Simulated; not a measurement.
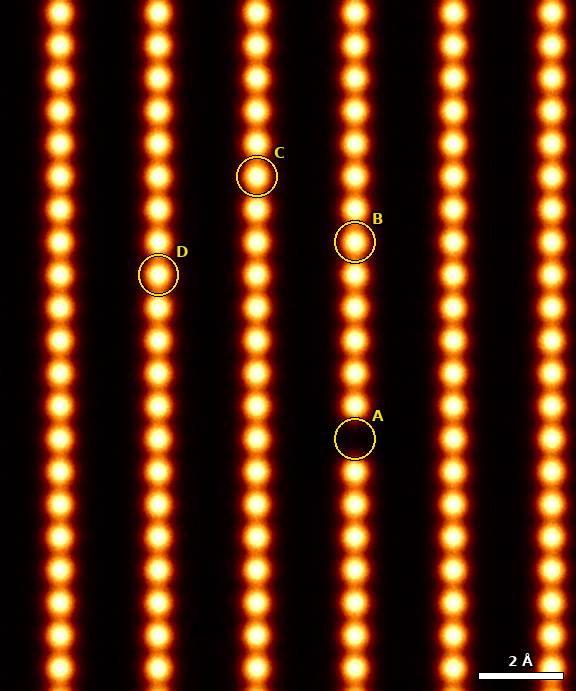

Z-contrast image of As (Im-3m, No. 229) along [221]. The image is simulated as a sum over atoms of Z^1.7, blurred by a 0.54 Å probe (no channelling). The probe carries 15 % of its weight in a tail 2.5 times as wide. Shot noise was added.

The sample is 1 repeat (10.1 Å) thick. One point defect was put into the perfect crystal, without relaxing the atoms around it. Brightness is counted from the darkest point of the image. Host structure: the geometry given to an electronic-structure calculation, possibly off equilibrium; the starting structure was generated, so it need not be a known form of this composition.

Q: Which ringed column holds the defect, and does it scatter more or less than its equals?

A; it scatters less. The column holds 1 atom (As) through the sample, and one As atom is missing, so its peak vanishes.

Cost: the calculation behind this took 1.4 s (wall time) on 2 threads (processor not recorded). The program was a development build.
